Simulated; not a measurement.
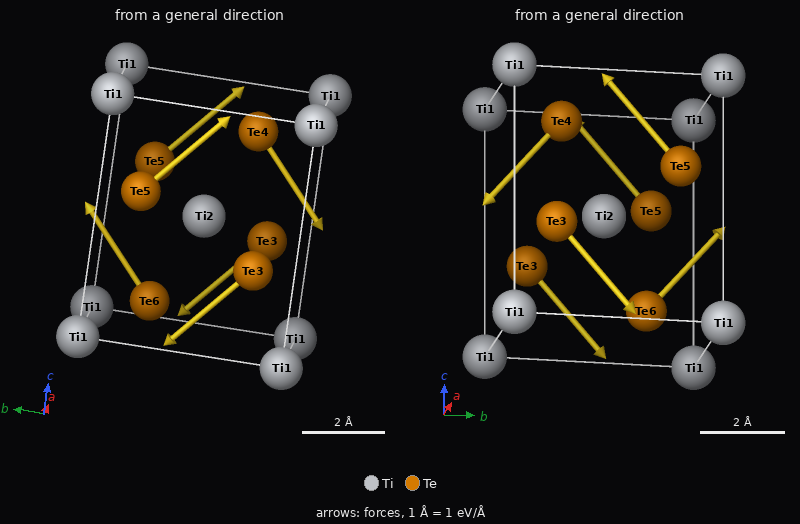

View from two general directions, drawn as a spheres-only model. Thin lines show the simulation cell, with boundary atoms drawn in all their periodic places. The arrows are the computed forces on the atoms.

System: TiTe2. Level of theory: DFT, PAW plane waves, LDA. Settings were a kinetic-energy cutoff of 420 eV, k-grid 7×5×4, Gaussian smearing of 0.021 eV, spinor wavefunctions.

Could this be the end point of a relaxation?

Answer. No. The atoms still feel forces of up to about 2.5 eV/Å, far above a usual threshold of 0.01 to 0.03 eV/Å.

Which atom has the biggest force on it?

Answer. All Te atoms, about 2.5 eV/Å.

The model is a generated cell, made by putting these elements into a known structure type (the compound may or may not exist in this form); its atoms and cell weren't optimised. The program was used for an electronic-structure calculation on it.

Timing: the run behind this (6 atoms in its input) needed 2.2 min of wall time on 2 threads (processor not recorded). The program was a development build.
